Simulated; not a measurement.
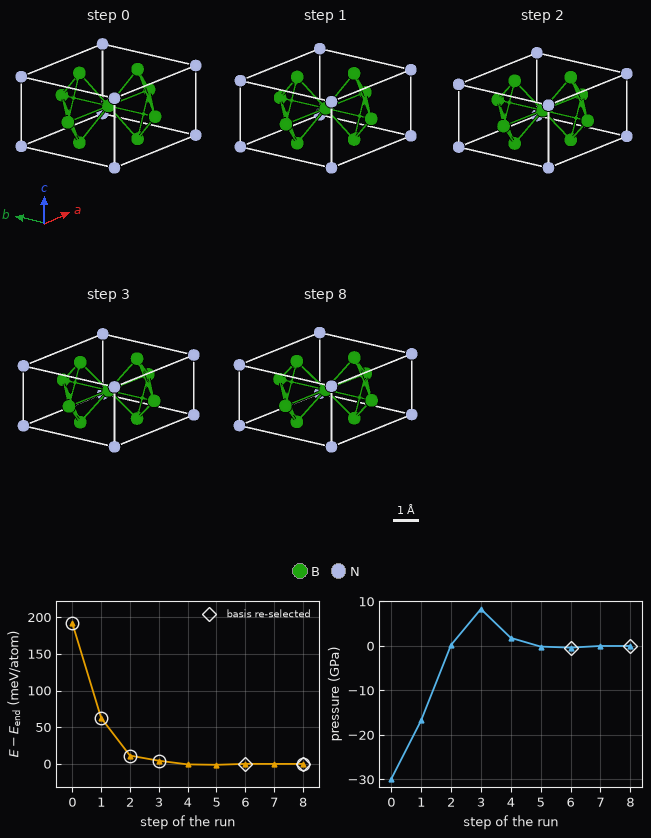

Frames of a relaxation of solid B5N (a generated structure, set up in P6/mmm) (coarse preliminary run), marked on the history of the run. The picture is a ball-and-stick view of the cell of the calculation, seen from a free direction.

Level of theory: DFT PBE, scalar-relativistic, plane waves, PAW. (plane-wave cutoff 420 eV; k-point mesh 6 × 6 × 6; occupations gaussian; smearing width 0.1 eV; no spin polarisation; cell and atoms relaxed; force threshold 0.04 eV/Å; at most 70 steps)

**What happens along the run?**

The energy falls by 192 meV per atom in 6 accepted moves (8 points after the start). All forces vanish by symmetry, so only the cell relaxes. The pressure goes from −29.88 to 0.00 GPa. The SCF was repeated twice at an unchanged geometry on a basis and grid sized afresh for the cell, which shifted the energy by 1.3 meV per atom at most. The atoms keep their places relative to the cell (all moves are under 0.005 Å). Cell: a = b 4.088 → 4.037 Å (−1.2 %), c 3.330 → 2.902 Å (−12.9 %). Volume −15.0 %. Some distances before and after: B–B 2.041 → 1.861 Å, B–B 2.044 → 2.019 Å. Among the angles between lasting bonds that change: B–B–B 109.3° → 102.4°, B–B–B 60.1° → 65.7°, B–B–B 146.4° → 143.5°. The space group stays P6/mmm (No. 191). Energy changes below include the shifts from bases selected anew. From step 0 to 1: volume −9.2 %, energy −129 meV per atom. From step 1 to 2: volume −7.8 %, energy −51.3 meV per atom. From step 2 to 3: volume −2.0 %, energy −7.0 meV per atom. From step 3 to 8: volume +3.6 %, energy −4.3 meV per atom.

The PBE cell relaxation behind this (6 atoms in its input) took 14 s of wall time on one thread of Arm Neoverse V1, with a peak memory of 0.31 GiB. Launch command: `dft run input.yaml --threads 1 --pin off --max-ram 2560MiB --backend cpu --events-out ev --progress --plain --runs-dir out`. The host was shared, and the program was a development build.
